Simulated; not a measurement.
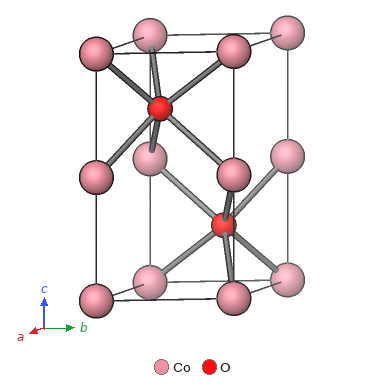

System: CoO, space group P6_3/mmc (No. 194) (cell built by us, not taken from a database). The picture shows the cell.

Starting cell:
```yaml
crystal:
  lattice:
    - [2.85121, 0.00000, 0.00000]
    - [-1.42561, 2.46922, 0.00000]
    - [0.00000, 0.00000, 5.13519]
  atoms:
    - { symbol: Co, position: [0.00000, 0.00000, 0.00000] }
    - { symbol: Co, position: [0.00000, 0.00000, 0.50000] }
    - { symbol: O, position: [0.33333, 0.66667, 0.25000] }
    - { symbol: O, position: [0.66667, 0.33333, 0.75000] }
```

Method: several magnetic starts of one crystal ranked at fixed atoms, signs over the magnetic atoms (u up, d down); plane-wave DFT of a periodic cell. Level: r2SCAN.

- cell charge: 0 e
- exact exchange fraction: 0
- dispersion correction: none
- potentials: PAW default
- wave cutoff: 500 eV
- k mesh: 18x18x10
- k shift: none
- occupation rule: Gaussian
- occupation width: 0.1 eV

Predict the energy above the lowest of each magnetic start. The cases: non-magnetic; ferromagnetic.

Among these starts the lowest is ferromagnetic; non-magnetic is 484 meV/atom higher.

```json
{"magnetic start": "non-magnetic", "energy above the lowest (meV/atom)": "484", "largest site moment (μB)": "0.00", "final order": "non-magnetic"}
{"magnetic start": "ferromagnetic", "energy above the lowest (meV/atom)": "0", "largest site moment (μB)": "2.57", "final order": "ferromagnetic"}
```

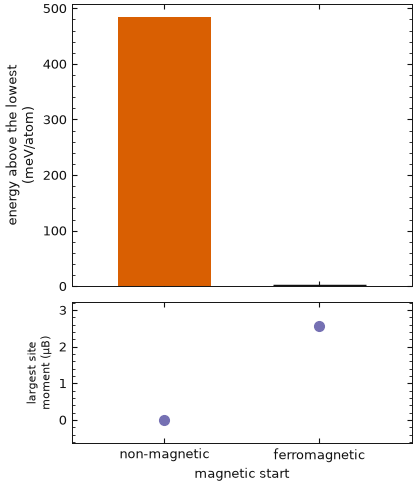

Caveats: not tested for a lower state; the state may not be the lowest.

Cost: of two timed runs behind this (r2SCAN single point; inputs of 4 atoms), the shorter took 27 s of wall time and the longer 81 s, on one thread of Intel Xeon at 2.7 GHz. Launch command: `dft run input.yaml --threads 1 --pin off --max-ram 2560MiB --backend cpu --events-out ev --progress --plain --runs-dir out`. The hosts were shared, so the times are rough. The program was a development build.
